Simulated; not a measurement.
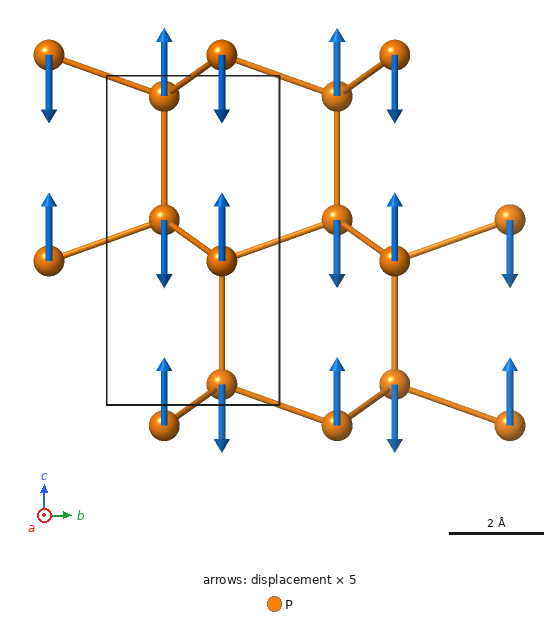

A relaxation of crystalline P (built on the lonsdaleite_194 type) (coarse preliminary run). The starting structure is drawn; blue arrows show the displacements (the part carried along by the change of the cell is left out), 5 times their true length.

The picture is a ball-and-stick view of the cell of the calculation, repeated 1 × 2 × 1 with one cell outlined, seen along the a axis.

Case: lonsdaleite type (P6_3/mmc, No. 194).

Theory: DFT PBEsol, scalar-relativistic, plane waves, PAW. (plane-wave cutoff 420 eV; k-point mesh 6 × 6 × 4; occupations gaussian; smearing width 0.1 eV; no spin polarisation; cell and atoms relaxed; force threshold 0.04 eV/Å; at most 70 steps)

Q: What did the optimiser do to the structure, and how much energy did it gain?

A: After 10 accepted moves (11 points after the start) the energy has fallen by 633 meV per atom. Largest force component: 0.15 eV/Å at the start, under 0.0001 eV/Å at the end. The pressure goes from −10.36 to 0.09 GPa. The SCF was repeated once at an unchanged geometry on a basis and grid sized afresh for the cell, which shifted the energy by 0.5 meV per atom at most. The largest moves relative to the cell, 0.29 Å, are those of P atoms. The volume changes by −41.3 %, with a = b 4.279 → 4.016 Å (−6.1 %), c 7.061 → 4.701 Å (−33.4 %). Near-neighbour distances that change, for instance: P–P 4.413 → 2.350 Å, P–P 2.623 → 2.319 Å, P–P 2.648 → 2.351 Å. New near contacts form: P–P (4.41 → 2.35 Å). Bond angles that change, for instance: P–P–P 109.7° → 90.0°, P–P–P 109.3° → 120.0°. The space group (tolerance 0.01 Å) goes from P6_3/mmc (No. 194) to P6/mmm (No. 191).

The PBEsol cell relaxation behind this (4 atoms in its input) needed 26 s of wall time on one thread (processor not recorded). The program was a development build.
